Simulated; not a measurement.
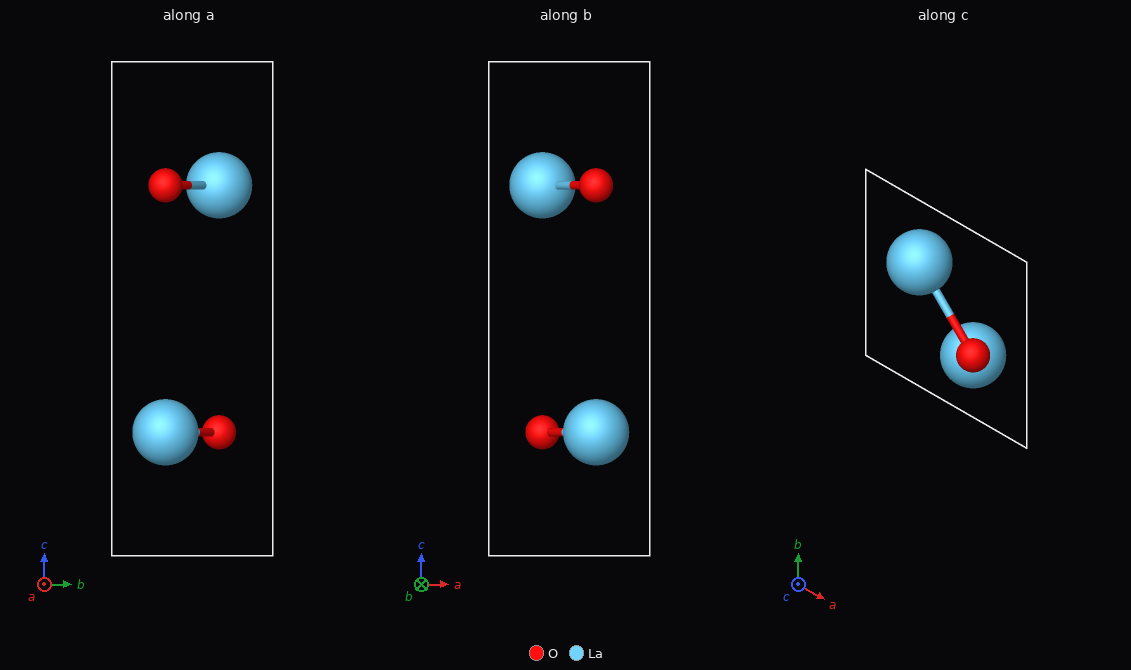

Structure drawing (ball-and-stick), viewed along the a axis, along the b axis and along the c axis. The conventional unit cell is drawn as a box.

Lattice parameters: a = 3.616 Å, b = 3.616 Å, c = 9.605 Å, α = 90.00°, β = 90.00°, γ = 120.00°. Put a along x and b in the xy plane.

Q: Transcribe the picture into a POSCAR file.

A:
```
O La
1.0
     3.616    0.000    0.000
    -1.808    3.132    0.000
     0.000    0.000    9.605
O La
2 2
Direct
  0.3333 0.6667 0.2500
  0.6667 0.3333 0.7500
  0.3333 0.6667 0.7500
  0.6667 0.3333 0.2500
```

The structure is a generated cell, made by putting these elements into a known structure type (the compound may or may not exist in this form); no relaxation was done. It was run through an electronic-structure code as a DFT input.

At this level of theory the cell isn't at rest (compressed, at 23 GPa), so its distances can differ from those at equilibrium, the more so the softer the solid.

Timing: the run behind this (4 atoms in its input) took 57 s on one thread (processor not recorded). The program was a development build.
